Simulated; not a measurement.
The input:

```
crystal:
  lattice:
    - [6.6193811058, 2.89e-08, 0.0]
    - [-3.3096905779, 5.7325521805, 0.0]
    - [0.0, 0.0, 3.9013482]
  atoms:
    - { symbol: Ta, position: [0.3333333333, 0.6666666667, 0.5] }
    - { symbol: Ta, position: [0.6666666667, 0.3333333333, 0.5] }
    - { symbol: O, position: [0.3333333333, 0.6666666667, 0.0] }
    - { symbol: O, position: [0.0, 0.5, 0.5] }
    - { symbol: O, position: [0.5, 0.5, 0.5] }
    - { symbol: O, position: [0.5, 0.0, 0.5] }
    - { symbol: O, position: [0.6666666667, 0.3333333333, 0.0] }
basis:
  ecutwfc: 420
kpoints:
  mp_grid: { grid: [6, 6, 8] }
  band_path:
    path:
      - [[0.0, 0.0, 0.0], [0.5, 0.0, 0.0], [0.33333333, 0.33333333, 0.0], [0.0, 0.0, 0.0], [0.0, 0.0, 0.5], [0.5, 0.0, 0.5], [0.33333333, 0.33333333, 0.5], [0.0, 0.0, 0.5]]
      - [[0.5, 0.0, 0.5], [0.5, 0.0, 0.0]]
      - [[0.33333333, 0.33333333, 0.5], [0.33333333, 0.33333333, 0.0]]
    npoints: 14
hamiltonian:
  xc: pbesol
scf:
  occupations: { method: gaussian, width: 0.02 }
  n_extra_bands: 17
output:
  forces: true
  stress: true
  eigenvalues: true
  populations: true
  dos: { projected: true, de: 0.02, nscf_kmesh: { grid: [9, 9, 12] } }
  bader: true
  write_density: true
  write_potential: true
  elf: true
  volumetric_format: npy
```

Command:
```bash
dft run input.yaml --threads 4 --pin off --max-ram 8192MiB --backend cpu --events-out ev --progress --plain --runs-dir out
```

What will the band structure and density of states look like? The path is Γ–M–K–Γ–A–L–H–A|L–M|H–K.

The material is gapped. The gap along this path is 2.41 eV and indirect, from the valence-band top at A to the conduction-band bottom at Γ; the smallest direct gap is 2.90 eV, at Γ. Two bands meet at the valence-band top at A: it is doubly degenerate (spin aside). The top valence band spans 0.9 eV and the lowest conduction band 3.1 eV. The direct gaps are 3.25 eV at M, 3.48 eV at A and 5.57 eV at H.

The structure is an invented one, so it need not be a known or stable phase. Spin-orbit coupling is left out, which matters for Ta.

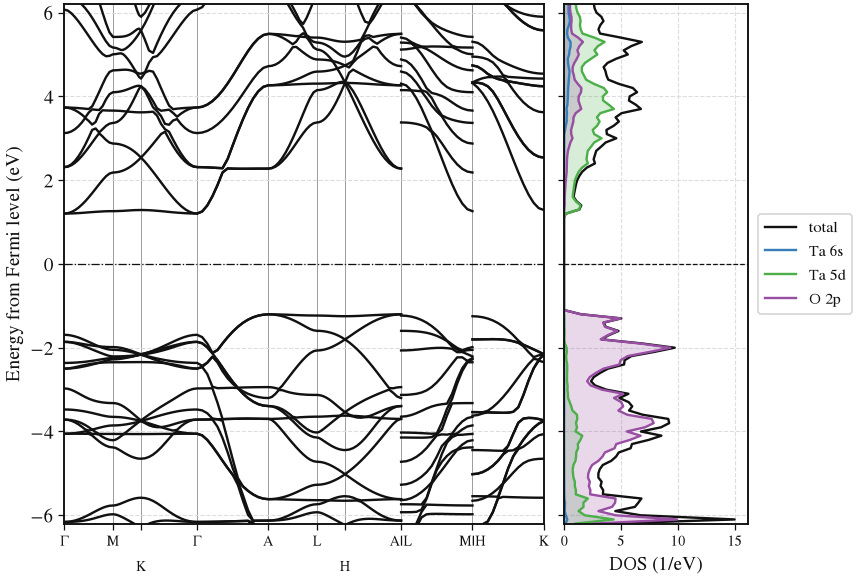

Band structure and density of states. Energies are counted from the Fermi level. The partial curves are projected on Löwdin-orthogonalised atomic shells.

The PBEsol single point behind this (7 atoms in its input) took 30 s of wall time on 4 threads of Arm Neoverse V1, with a peak memory of 0.75 GiB. The host was shared, and the program was a development build.
